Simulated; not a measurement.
**Band-structure calculation of TiO$_{2}$ (part 2 of 2)**

The same run, continued: TiO$_{2}$ (3 atoms in the cell); DFT, HSE06, plane waves, PAW, no spin polarisation; cutoff 420 eV, 6×6×6 k-mesh, fixed occupations. The structure was built on a prototype by a generator. The geometry comes from this level: r2SCAN (a point of a series of strains). It belongs to a series of runs on one base structure; here: shear_111 strain +4.0%.

Geometry of the input (Å; fractional positions):
```
0.0646  2.4614  2.4614
2.4614  0.0646  2.4614
2.4614  2.4614  0.0646
Ti 0.0000  0.0000  0.0000
O  0.2491  0.2491  0.2491
O  0.7509  0.7509  0.7509
```

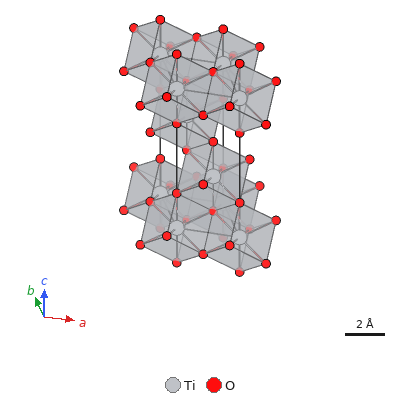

The input geometry (polyhedral view of the cell 3 times as large as that of the calculation, set on its symmetry axes, seen at an oblique angle; polyhedra are completed across the faces of the cell).

**Output, continued**
```
SCF iter   1: F=—  HF=-3637.135161 eV  |F-HF|=—  |Δ(HF+E_count)|=         —  Δρ=4.34e-2  dr2=7.55e-1  ethr=8.94e-8  ⟨swp⟩=7.7  Hψ=3078  notcnv=0
preconditioner: auto → none  [insulator: Δε(μ)=3.510 eV  Ē_g=12.632 eV  n_scr=14 (ndim 8)  ℏωp=27.7 eV  f_vac=0.028]
SCF iter   2: F=—  HF=-3637.111835 eV  |F-HF|=—  |Δ(HF+E_count)|=   2.33e-2  Δρ=5.40e-2  dr2=8.47e-1  ethr=8.94e-8  ⟨swp⟩=7.0  Hψ=3094  notcnv=0
SCF iter   3: F=—  HF=-3636.950108 eV  |F-HF|=—  |Δ(HF+E_count)|=   1.62e-1  Δρ=5.99e-3  dr2=1.14e-2  ethr=8.94e-8  ⟨swp⟩=6.9  Hψ=2798  notcnv=0
SCF iter   4: F=—  HF=-3636.971093 eV  |F-HF|=—  |Δ(HF+E_count)|=   2.10e-2  Δρ=3.01e-3  dr2=3.72e-3  ethr=8.94e-8  ⟨swp⟩=5.0  Hψ=2304  notcnv=0
SCF iter   5: F=—  HF=-3636.970259 eV  |F-HF|=—  |Δ(HF+E_count)|=   8.34e-4  Δρ=9.18e-4  dr2=1.21e-4  ethr=8.94e-8  ⟨swp⟩=5.0  Hψ=2037  notcnv=0
SCF iter   6: F=—  HF=-3636.970567 eV  |F-HF|=—  |Δ(HF+E_count)|=   3.08e-4  Δρ=2.63e-4  dr2=1.74e-5  ethr=8.94e-8  ⟨swp⟩=3.8  Hψ=1697  notcnv=0
SCF iter   7: F=-3636.970557 eV  HF=-3636.970564 eV  |F-HF|=6.41e-6  |Δ(HF+E_count)|=   3.55e-6  Δρ=8.97e-5  dr2=3.52e-6  ethr=6.96e-8  ⟨swp⟩=2.0  Hψ=1152  notcnv=0
SCF 2 stopped early in 7 iterations: F = -3636.970557 eV  dr2 = 3.52e-6
  Residual-converged pass: ⟨swp⟩=3.7  Hψ=1424  notcnv=0  max |occ|·‖R‖ = 6.6e-6 eV (tolerance 6.7e-6 eV)  dr2=3.51e-6  dr2_onsite=2.16e-7  max |Δocc| = 0.0e0
hybrid outer 1: dexx = +2.712e-2 eV, tail = 7.76e-5 eV
Exchange kernel: α = 0.2500, screened, ω = 0.2079 Å⁻¹, Wigner–Seitz truncation, v(0) = 1044.8216 eV·Å³, q-mesh 6×6×6, nearest image of the exchange supercell L = 20.34 Å, pair-density grid 15×15×15, without the augmentation charges, whose exchange is taken in its separable form by FFT convolution over the k-point mesh (sized by the pseudopotential files, 20×20×20 at the most), smooth part of the exact exchange by density-matrix convolution
Frozen-core exchange: fock
SCF iter   1: F=—  HF=-3636.969894 eV  |F-HF|=—  |Δ(HF+E_count)|=         —  Δρ=2.41e-4  dr2=1.55e-5  ethr=1.62e-6  ⟨swp⟩=3.0  Hψ=1267  notcnv=0
preconditioner: auto → none  [insulator: Δε(μ)=2.584 eV  Ē_g=11.814 eV  n_scr=14 (ndim 8)  ℏωp=27.7 eV  f_vac=0.031]
SCF iter   2: F=—  HF=-3636.969891 eV  |F-HF|=—  |Δ(HF+E_count)|=   2.88e-6  Δρ=3.54e-5  dr2=5.21e-7  ethr=6.18e-8  ⟨swp⟩=3.0  Hψ=1310  notcnv=0
SCF iter   3: F=—  HF=-3636.969894 eV  |F-HF|=—  |Δ(HF+E_count)|=   2.72e-6  Δρ=1.69e-5  dr2=5.47e-8  ethr=9.51e-10  ⟨swp⟩=3.9  Hψ=1724  notcnv=0
SCF iter   4: F=—  HF=-3636.969894 eV  |F-HF|=—  |Δ(HF+E_count)|=   1.56e-8  Δρ=3.89e-6  dr2=1.93e-8  ethr=1.88e-10  ⟨swp⟩=3.9  Hψ=1429  notcnv=0
SCF iter   5: F=—  HF=-3636.969894 eV  |F-HF|=—  |Δ(HF+E_count)|=   1.46e-7  Δρ=9.29e-6  dr2=2.45e-8  ethr=1.01e-11  ⟨swp⟩=4.7  Hψ=1801  notcnv=0
SCF iter   6: F=—  HF=-3636.969894 eV  |F-HF|=—  |Δ(HF+E_count)|=   5.40e-9  Δρ=2.27e-6  dr2=1.90e-9  ethr=1.01e-11  ⟨swp⟩=4.0  Hψ=1621  notcnv=0
SCF iter   7: F=—  HF=-3636.969894 eV  |F-HF|=—  |Δ(HF+E_count)|=  3.17e-10  Δρ=2.50e-7  dr2=2.57e-9  ethr=5.91e-12  ⟨swp⟩=3.0  Hψ=1254  notcnv=0
SCF iter   8: F=—  HF=-3636.969894 eV  |F-HF|=—  |Δ(HF+E_count)|=   1.27e-8  Δρ=3.01e-6  dr2=3.09e-9  ethr=1.00e-12  ⟨swp⟩=5.2  Hψ=1669  notcnv=0
SCF iter   9: F=-3636.969894 eV  HF=-3636.969894 eV  |F-HF|=4.09e-12  |Δ(HF+E_count)|=  6.14e-10  Δρ=1.20e-7  dr2=2.47e-10  ethr=1.00e-12  ⟨swp⟩=4.0  Hψ=1729  notcnv=0
SCF 3 converged in 9 iterations: F = -3636.969894 eV  dr2 = 2.47e-10
  Residual-converged pass: ⟨swp⟩=2.0  Hψ=916  notcnv=0  max |occ|·‖R‖ = 5.0e-7 eV (tolerance 5.4e-7 eV)  dr2=2.47e-10  dr2_onsite=3.86e-13  max |Δocc| = 0.0e0
hybrid outer 2: dexx = +3.573e-6 eV, tail = 3.44e-8 eV, Δε = 4.83e-3 eV (about 1.07e-4 eV left of the loop's levels), ΔF = 2.73e-3 eV/Å (tail 8.25e-4)
NSCF: frozen V_eff on 6 k-points
hybrid SCF converged: 2 outer / 16 inner (+4 warm-up), last move |dexx| = 3.57e-6 eV, tail = 3.44e-8 eV
Stability not checked: this state was not tested for a lower state beside it, because the functional holds exact exchange (a hybrid, or Hartree-Fock), whose exchange loop this test does not read (fock_operator; see scf.lower_state_search)
Free energy (F): -3636.969894 eV
Frozen-core exchange: fock
Harris-Foulkes:  -3636.969894 eV  (|F-HF|=4.09e-12)
Internal energy: -3636.969894 eV  (E = F + TS)
E sigma→0 (E₀):  -3636.969894 eV
Fermi energy:    10.762905 eV
--- Per-component energies (eV) ---
  E_band       = -210.147825
  E_kinetic    = 622.771142
  E_local      = -1314.628649  (includes V_loc(G=0)·N_el)
  E_nonlocal   = 92.815763
  E_hartree    = 493.633043
  E_xc         = -198.402636
  E_vxc        = -249.145798  (∫ρ·V_xc dr)
  E_exx        = -78.227065  (= α·E_x^exact, valence–valence)
  E_paw        = -1328.473464  (= ΣΔE_a)
  E_vpaw       = -192.776982  (= ΣTr[D̂ρ^β])
  E_aug_tail   = 0.004878  (compensation charges beyond the density's cutoff)
  E_ewald      = -1926.237647
  E_core_change = -0.225258  (= ΣΔE_core)
  E_smearing   = -0.000000  (= −TS)
  E_closure    = 0.000000  (closes the sum)
  Σ components = -3636.969894   (vs F -3636.969894, Δ=4.55e-13)
--- Forces (eV/Å), atoms counted from 1 ---
  atom   1  Ti     0.00000000    -0.00000000    -0.00000000
  atom   2  O      0.02236405     0.02236405     0.02236405
  atom   3  O     -0.02236405    -0.02236405    -0.02236405
  max |Σ_I F_I| component: 0.00e0 eV/Å
--- Stress (GPa, compression-positive) ---
      -13.643415      -0.700768      -0.700768
       -0.700768     -13.643415      -0.700768
       -0.700768      -0.700768     -13.643415
  P = ⅓ Tr σ = -13.6434 GPa (-136.434 kbar)
--- Band table (eV; the first three rows and the last of 32) ---
  k-point 0: bands = ["-51.5483", "-25.9630", "-25.9603", "-25.9603", "-10.5937", "-6.7438", "4.3375", "4.4348", "4.4348", "9.7579", "9.7579", "9.8940", "13.3425", "13.3425", "17.2804", "17.4542"]
  k-point 1: bands = ["-51.5429", "-26.0244", "-25.9699", "-25.9698", "-10.2637", "-7.1084", "4.6222", "4.6956", "5.1511", "8.9802", "9.1730", "9.2566", "13.7408", "13.7644", "16.5865", "17.0634"]
  k-point 2: bands = ["-51.5323", "-26.1488", "-25.9887", "-25.9841", "-9.5113", "-7.8101", "5.2451", "5.2624", "6.5200", "7.6769", "8.3182", "8.3582", "13.8360", "13.9288", "15.2389", "16.8897"]
  k-point 31: bands = ["-51.5318", "-26.1783", "-25.9858", "-25.9858", "-8.9760", "-8.3613", "5.5563", "5.5563", "7.1935", "7.2908", "8.0538", "8.0538", "13.6062", "13.6062", "14.5149", "17.1517"]
```

**File bands.tsv**
```
# k_distance	band_0	band_1	band_2	band_3	band_4	band_5	band_6	band_7	band_8	band_9	band_10	band_11	band_12	band_13	band_14	band_15
# fermi_ev = 10.762905
# lock_threshold_ev = 1e-6
# [0, 0, 0] at k_distance = 0.000000
# [0.5, 0, 0.5] at k_distance = 1.293986
# [0.625, 0.25, 0.625] at k_distance = 1.745482
# [0.375, 0.375, 0.75] at k_distance = 2.548137
# [0.5, 0.5, 0.5] at k_distance = 3.350792
# [0.5, 0.25, 0.75] at k_distance = 4.277618
# levels_relative_to = fermi_ev
# free_energy_ev = -3636.969894
# largest_residual_norms_ev = 1.211e-4 3.253e-4 3.264e-4 3.269e-4 5.032e-4 3.924e-4 8.724e-4 1.709e-3 1.730e-3 1.985e-3 1.986e-3 2.291e-3 1.085e-3 7.658e-4 1.280e-3 1.198e-3
0.000000	-62.311184	-36.725902	-36.723217	-36.723217	-21.356628	-17.506667	-6.425358	-6.328065	-6.328065	-1.004979	-1.004979	-0.868922	2.579590	2.579590	6.517505	6.691320
1.293986	-62.284245	-36.973799	-36.801100	-36.797333	-19.376836	-19.055048	-7.572061	-5.083865	-4.856919	-2.433341	-2.053300	0.000000	3.252203	3.375083	3.948502	5.227265
1.745482	-62.285468	-36.929621	-36.845942	-36.783730	-19.298271	-19.195562	-7.032371	-5.253356	-4.577924	-3.135600	-1.918130	-0.464734	3.221690	3.484088	4.253803	4.760622
2.548137	-62.285468	-36.929621	-36.845942	-36.783730	-19.298271	-19.195562	-7.032371	-5.253356	-4.577924	-3.135600	-1.918130	-0.464734	3.221690	3.484088	4.253803	4.760622
3.350792	-62.294690	-36.941249	-36.748675	-36.748675	-19.738911	-19.124206	-5.206606	-5.206606	-3.569357	-3.472056	-2.709067	-2.709067	2.843334	2.843334	3.752006	6.388816
4.277618	-62.284291	-36.902621	-36.871685	-36.799949	-19.269537	-19.185236	-6.526544	-6.313003	-3.707173	-3.535658	-2.085147	-0.254582	3.378285	3.664526	4.220726	4.539299
```

**File rho_z.tsv**
```
# z_ang	rho[e/angstrom^3]
# format = dft-planar-average/11
# lattice	0.064554547	2.461381787	2.461381787
# lattice	2.461381787	0.064554547	2.461381787
# lattice	2.461381787	2.461381787	0.064554547
# sites	3
# site	22	0.000000000	0.000000000	0.000000000
# site	8	1.242319570	1.242319570	1.242319570
# site	8	3.744998551	3.744998551	3.744998551
0.000000	1.299296e0
0.145063	1.281212e0
0.290127	1.230670e0
0.435190	1.154726e0
0.580253	1.061723e0
0.725316	9.620981e-1
0.870380	8.621690e-1
1.015443	7.589173e-1
1.160506	6.450643e-1
1.305569	5.236022e-1
1.450633	4.157242e-1
1.595696	3.454386e-1
1.740759	3.219901e-1
1.885822	3.454386e-1
2.030886	4.157242e-1
2.175949	5.236022e-1
2.321012	6.450643e-1
2.466075	7.589173e-1
2.611139	8.621690e-1
2.756202	9.620981e-1
2.901265	1.061723e0
3.046328	1.154726e0
3.191392	1.230670e0
3.336455	1.281212e0
```

**File v_z.tsv**
```
# z_ang	v_es[eV]	v_tot[eV]
# format = dft-planar-average/11
# xc	hse06
# density_cutoff_ev	1680
# datasets	Ti=:simpson_from_first_knot:soft:fock:shift=0	O=:simpson_from_first_knot:soft:fock:shift=0
# lattice	0.064554547	2.461381787	2.461381787
# lattice	2.461381787	0.064554547	2.461381787
# lattice	2.461381787	2.461381787	0.064554547
# sites	3
# site	22	0.000000000	0.000000000	0.000000000
# site	8	1.242319570	1.242319570	1.242319570
# site	8	3.744998551	3.744998551	3.744998551
0.000000	2.239542e0	-8.791614e0
0.145063	1.800342e0	-9.202395e0
0.290127	1.175669e0	-9.755989e0
0.435190	9.510212e-1	-9.814537e0
0.580253	1.198463e0	-9.271259e0
0.725316	2.034139e0	-8.045879e0
0.870380	3.476295e0	-6.102071e0
1.015443	5.403989e0	-3.705813e0
1.160506	7.544211e0	-1.303561e0
1.305569	9.587295e0	9.785577e-1
1.450633	1.139484e1	3.120671e0
1.595696	1.296269e1	4.910327e0
1.740759	1.371178e1	5.707881e0
1.885822	1.296269e1	4.910327e0
2.030886	1.139484e1	3.120671e0
2.175949	9.587295e0	9.785577e-1
2.321012	7.544211e0	-1.303561e0
2.466075	5.403989e0	-3.705813e0
2.611139	3.476295e0	-6.102071e0
2.756202	2.034139e0	-8.045879e0
2.901265	1.198463e0	-9.271259e0
3.046328	9.510212e-1	-9.814537e0
3.191392	1.175669e0	-9.755989e0
3.336455	1.800342e0	-9.202395e0
```

**Results in brief**

```json
{"quantity": "outcome", "value": "converged"}
{"quantity": "space group (tolerance 0.01 Å)", "value": "R-3m (166)"}
{"quantity": "electrons treated", "value": "24"}
{"quantity": "free energy", "value": "−3636.9699 eV"}
{"quantity": "Fermi energy", "value": "10.763 eV"}
{"quantity": "gap on the k-point mesh", "value": "2.58 eV"}
{"quantity": "pressure", "value": "−13.64 GPa"}
{"quantity": "largest force (length of the vector)", "value": "0.039 eV/Å"}
{"quantity": "hardware", "value": "4 threads of an x86-64 CPU, shared host"}
{"quantity": "wall time", "value": "23 s (CPU time 76 s)"}
{"quantity": "peak memory", "value": "1.1 GiB"}
```

Warnings of the run: the exchange loop's threshold is looser than advised for the stress; the SCF threshold is looser than advised for the printed stress. The cell is under a tension of 13.6 GPa at this level, so it is not at its volume of zero pressure.
